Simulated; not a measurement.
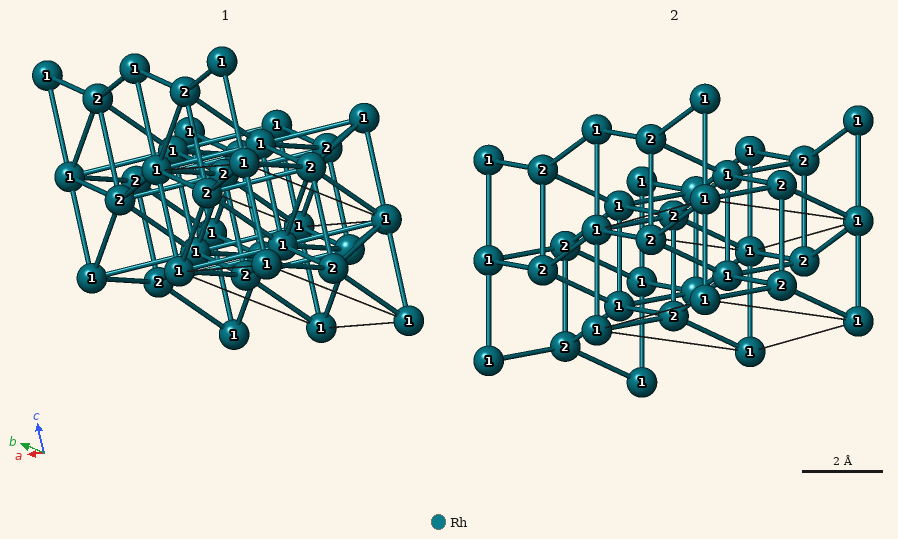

Two geometries of crystalline Rh (a generated structure, set up in I4_1/amd), drawn at one scale. One is the start of a relaxation, the other its converged end. Style: ball-and-stick. Shown: the conventional cell (2 times the calculation's cell), repeated 2 × 1 × 2 with one cell outlined, from a free direction. Lengths and directions refer to the drawn axes.

All numbers below come from DFT, PBE, plane waves (420 eV) with PAW, scalar-relativistic. (plane-wave cutoff 420 eV; k-point mesh 14 × 14 × 9; occupations fermi dirac; smearing width 0.1 eV; no spin polarisation; cell and atoms relaxed; force threshold 0.01 eV/Å; at most 60 steps)

Question: Which geometry has the lower energy?

Answer: Structure 1 is the relaxed one. Phase: beta-Sn type. Over 23 accepted moves (27 points after the start) the energy falls by 408 meV per atom. The largest force component goes from 0.00043 to under 0.0001 eV/Å. The pressure goes from 19.18 to 0.00 GPa. The line search rejected the trial step at point 16 of the run, counted from 0. At 3 points the geometry stayed and the basis and grid were re-selected for the new cell (energy shift of 38.8 meV per atom at most each time). The largest moves relative to the cell, 0.083 Å, are those of Rh1 and Rh2. Rh1 goes along [−1 1 0]. Cell: a = b 4.729 → 5.073 Å (+7.3 %), c 2.582 → 2.687 Å (+4.0 %), α 90.0° → 74.6°, β 90.0° → 74.6°, γ 90.0° → 106.7°. Volume +2.7 %. Among the contacts that change: Rh1–Rh1 3.585 → 2.712 Å, Rh1–Rh2 3.057 → 2.672 Å, Rh1–Rh2 (another image) 2.451 → 2.672 Å, Rh1–Rh2 (another image) 2.451 → 2.585 Å. New near contacts form: Rh1–Rh1 (3.58 → 2.71 Å), Rh2–Rh2 (3.58 → 2.71 Å). Bond angles that change, for instance: Rh2–Rh1–Rh2 94.0° → 63.3°, Rh1–Rh1–Rh2 74.7° → 90.0°, Rh1–Rh1–Rh2 105.3° → 90.0°. The space group (tolerance 0.01 Å) goes from I4_1/amd (No. 141) to Cmcm (No. 63). The run took 9.1 min on 1 thread of Intel(R) Xeon(R) Platinum 8259CL CPU @ 2.50GHz (Skylake/Cascade Lake) (shared host), peak memory 0.7 GiB.
